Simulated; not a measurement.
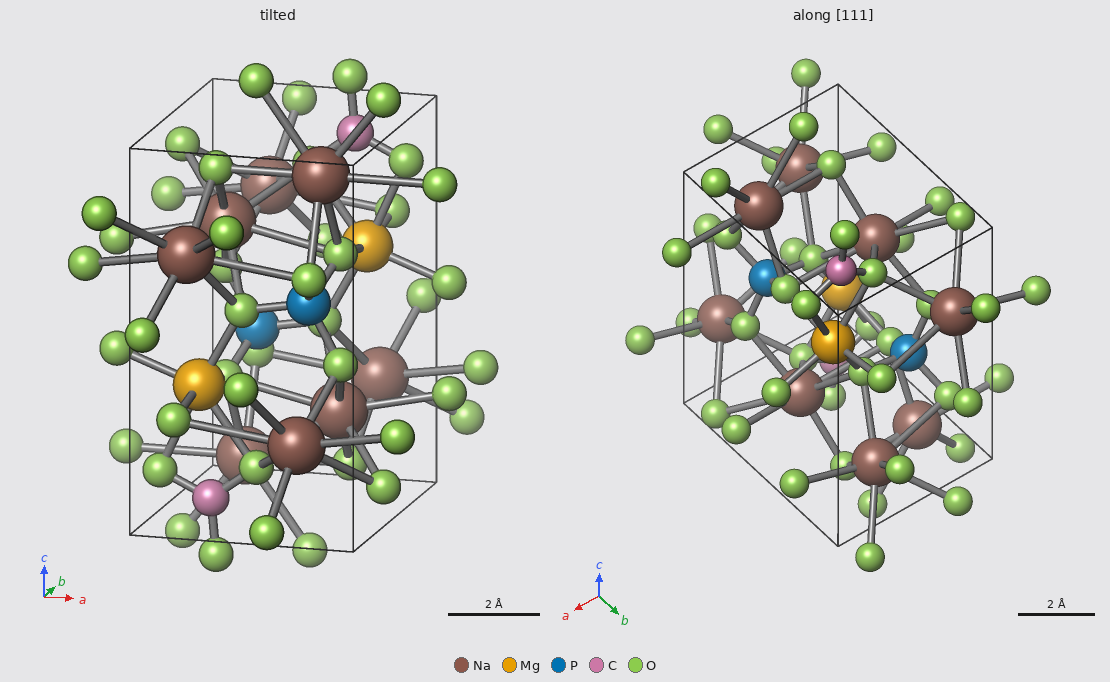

This ball-and-stick model is shown slightly off an axis and along [111]. Thin lines show the conventional unit cell, with boundary atoms drawn in all their periodic places. Some neighbours outside the box are added.

Describe the crystal.

- The stoichiometry is Na3MgPCO7.
- Space group P2_1/m (No. 11), lattice primitive monoclinic.
- Counting shared atoms by their share gives 6 Na, 2 Mg, 2 P, 2 C, 14 O, or 26 atoms.
- Mg is linked to six O at about 2.0 to 2.2 Å. Each P atom is coordinated by four O in a tetrahedral arrangement at about 1.6 Å. C bonds to three O in a trigonal planar arrangement at about 1.3 Å. Na takes two kinds of site: 4f with seven O at about 2.3 to 2.8 Å; 2e with six O at about 2.3 to 2.7 Å.
- Taking every contact within bonding distance, one finds O 4 to 5 (mean 4.7).
- With all bonds counted the structure is a three-dimensional framework. Leaving out the bonds to Na, what remains is MgPCO7 layers parallel to (001).

The starting point was a measured structure from the Crystallography Open Database. The cell was then strained or its atoms displaced on purpose. A calculation with the program used it as input.

The run behind this (26 atoms in its input) took 58 s of wall time on one thread of Arm Neoverse V1, with a peak memory of 0.78 GiB. The command was `dft run input.yaml --threads 1 --pin off --max-ram 3072MiB --backend cpu --events-out ev --progress --plain --runs-dir out`. The host was shared with other jobs. The program was a development build.
